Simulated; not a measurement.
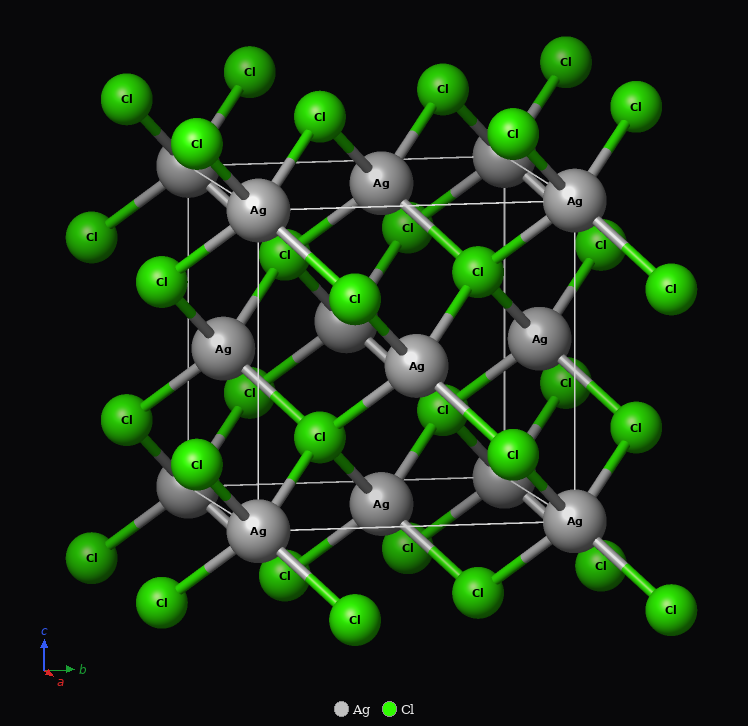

View slightly off an axis, drawn as a ball-and-stick model. The lines enclose the conventional unit cell; boundary atoms appear with their images. Some neighbours outside the box are added. Cell: a = 6.06 Å, b = 6.06 Å, c = 6.06 Å, α = 90.00°, β = 90.00°, γ = 90.00°.

The structure was taken from a structure type filled with these elements by a generator (whether the compound takes this form wasn't checked). Earlier steps of the study may have refined or changed the cell and positions. It was run through an electronic-structure code as a DFT input.

Question: What can be read from this drawing?

Answer: Its composition is AgCl. The space group is F-43m (No. 216); the lattice is face-centred cubic. It belongs to the family called zinc blende (sphalerite type). Atoms per cell: 8 (4 Ag, 4 Cl). About every Ag there are four Cl in a tetrahedral arrangement at about 2.6 Å. The Cl atoms are each bonded to four Ag in a tetrahedral arrangement at about 2.6 Å. The bonds build a three-dimensional framework.

All computed values are from DFT LDA, scalar-relativistic, plane waves, PAW. Settings: a 420 eV plane-wave basis, k-points about 0.22 Å⁻¹ apart, Gaussian smearing of 0.02 eV, no spin polarisation.

Question: Classify it as metallic or gapped, with the value.

Answer: A semiconductor at this level, with a gap of 0.99 eV, direct.

Question: What net charge does each kind of atom have (Bader)?

Answer: Ag +0.50 e; Cl -0.50 e.

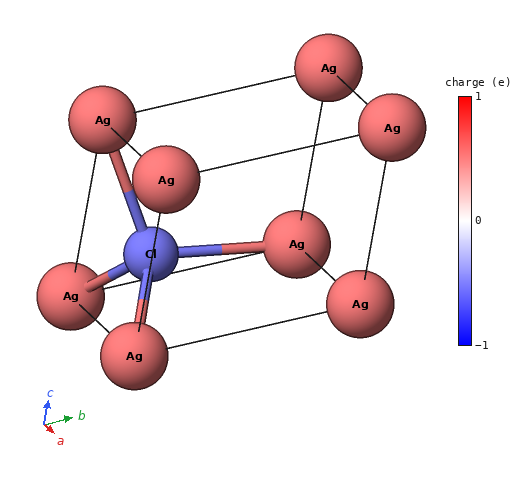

The atoms coloured by those charges. The run's cell of 2 atoms is drawn, so axes and origin can differ from the first picture.

Question: Does this geometry sit at a stationary point of the energy?

Answer: No. All forces vanish to within 0.01 eV/Å. The pressure is -4.9 GPa, so the cell would contract.

The LDA single point behind this (2 atoms in its input) took 19 s of wall time on one thread of Arm Neoverse V2, with a peak memory of 0.31 GiB. The command was `dft run input.yaml --threads 1 --pin off --max-ram 2048MiB --backend cpu --events-out ev --progress --plain --runs-dir out`. The host was shared with other jobs. The program was a development build.
